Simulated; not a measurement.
```cif
data_structure
_symmetry_space_group_name_H-M 'P 1'
_symmetry_Int_Tables_number 1
_cell_length_a 4.8704
_cell_length_b 4.8704
_cell_length_c 5.0059
_cell_angle_alpha 90.000
_cell_angle_beta 90.000
_cell_angle_gamma 120.000
_cell_volume 102.84
loop_
_atom_site_label
_atom_site_type_symbol
_atom_site_fract_x
_atom_site_fract_y
_atom_site_fract_z
_atom_site_occupancy
Ca1 Ca 0.33333 0.66667 0.25000 1
Ca2 Ca 0.66667 0.33333 0.75000 1
Si1 Si 0.00000 0.00000 0.00000 1
Si2 Si 0.00000 0.00000 0.50000 1
```

Space group P6₃/mmc; a cell that goes back to a database of computed crystals (as listed there, or changed since), not necessarily the ambient phase; a generated structure, not necessarily the stable one.

These are results of DFT PBE, scalar-relativistic, plane waves, PAW, not measurements.

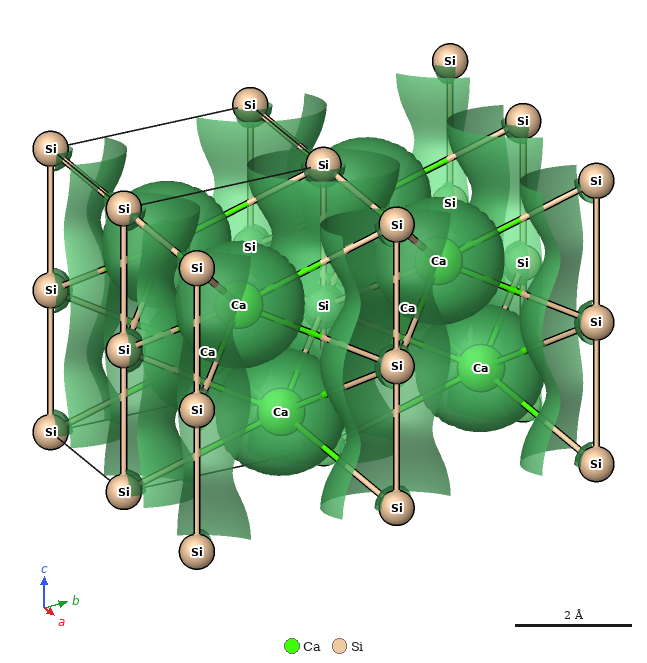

CaSi. Isosurface of the valence electron density at 0.2 e/Å³ (green), seen slightly off an axis. Sticks mark near contacts.

The density is the valence pseudo-density of a PAW calculation; it isn't the true density close to the nuclei.

Q: What does this surface tell about the bonding?

A: At this value the density is joined into chains; it holds about 75 % of the electrons treated as valence (semicore included). It bridges the shortest Si–Si (2.50 Å) contacts, where the density stays above the isovalue. It is pinched off along the shortest Ca–Si (3.08 Å) contacts. On the grid the lowest density along these lines, outside the cores, is 0.36 e/Å³ (Si–Si, 2.50 Å) and 0.13 e/Å³ (Ca–Si, 3.08 Å).

The PBE cell relaxation behind this (4 atoms in its input) took 43 s (wall time) on one thread of Arm Neoverse V1, with a peak memory of 0.45 GiB. Command: `dft run input.yaml --threads 1 --pin off --max-ram 2560MiB --backend cpu --events-out ev --progress --plain --runs-dir out`. The host was shared, and the program was a development build.
